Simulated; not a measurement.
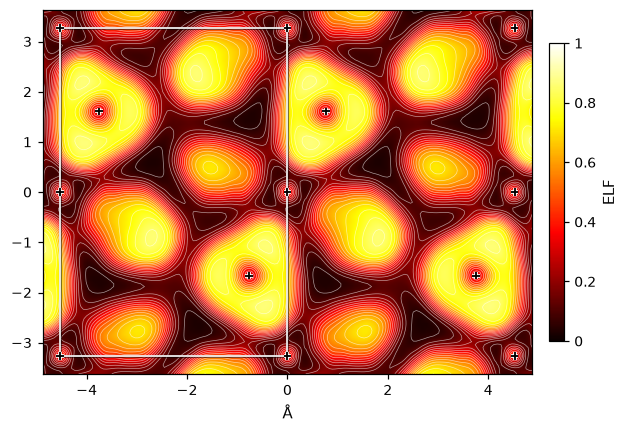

The electron localisation function on a plane through atoms (crosses mark nuclei in the plane).

Method: DFT PBE, scalar-relativistic, plane waves, PAW.

Candidates:
A. SiO$_{2}$, a = 4.11 Å, b = 5.08 Å, c = 4.53 Å, α = 90.00°, β = 90.00°, γ = 90.00°. Space group Pbcn; a generated structure, not necessarily the stable one.
B. Ta$_{10}$N$_{9}$O (slab), a = 6.14 Å, b = 6.14 Å, c = 24.68 Å, α = 90.00°, β = 90.00°, γ = 90.00°. 

Which candidate gave the map?

Candidate A: SiO$_{2}$ on the (11̄0) plane of the conventional cell, which holds Si and O. Si–O (1.79 Å): the ELF peaks at about 0.85 between the atoms. Si–O (1.84 Å): the ELF peaks at about 0.85 between the atoms.

Wall times: PBE cell relaxation (12 atoms), 36 s; PBE relaxation (40 atoms), 23 min. They ran on 4 threads of Intel Xeon at 2.7 GHz. Each time covers all that its run computed. The hosts were shared, and the program was a development build.
